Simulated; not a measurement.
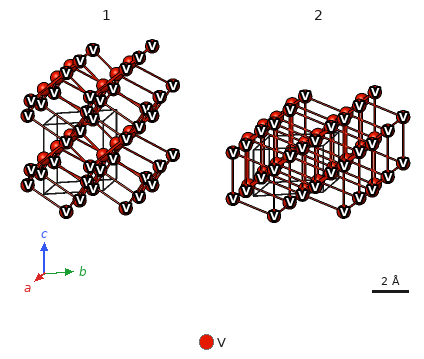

Two geometries of crystalline V (built on the trigonal selenium_152 type) (coarse preliminary run), drawn at one scale. One is the start of a relaxation, the other its converged end. A ball-and-stick model of the cell of the calculation, repeated 3 × 2 × 2 with one cell outlined, seen slightly off an axis.

Method: DFT PBEsol, scalar-relativistic, plane waves, PAW. Set-up: plane-wave cutoff 420 eV; k-point mesh 6 × 6 × 4; occupations gaussian; smearing width 0.1 eV; no spin polarisation; cell and atoms relaxed; force threshold 0.04 eV/Å; at most 70 steps.

Which of the two is the end point?

Answer. Structure 2 is the relaxed one. Case: trigonal selenium type (P3_121, No. 152). Over 11 accepted moves (13 points after the start) the energy falls by 1567 meV per atom. The largest force component goes from 3.7 to 0.00019 eV/Å. The pressure goes from 12.71 to −0.07 GPa. The SCF was repeated twice at an unchanged geometry on a basis and grid sized afresh for the cell, which shifted the energy by 24.9 meV per atom at most. The largest moves relative to the cell, 0.44 Å, are those of V atoms. Cell: a = b 3.509 → 4.115 Å (+17.3 %), c 3.981 → 2.648 Å (−33.5 %). Volume −8.5 %. Near-neighbour distances that change, for instance: V–V 3.981 → 2.648 Å, V–V 3.593 → 2.960 Å, V–V 1.907 → 2.534 Å, V–V 2.761 → 2.535 Å. Among the angles between lasting bonds that change: V–V–V 103.1° → 71.5°, V–V–V 78.9° → 108.5°, V–V–V 99.0° → 71.5°. The space group (tolerance 0.01 Å) goes from P3_121 (No. 152) to R-3m (No. 166). The run took about 19 core-seconds on a shared host.

Limits of the set-up: the k-point mesh may be coarse for a cell with partly filled bands.
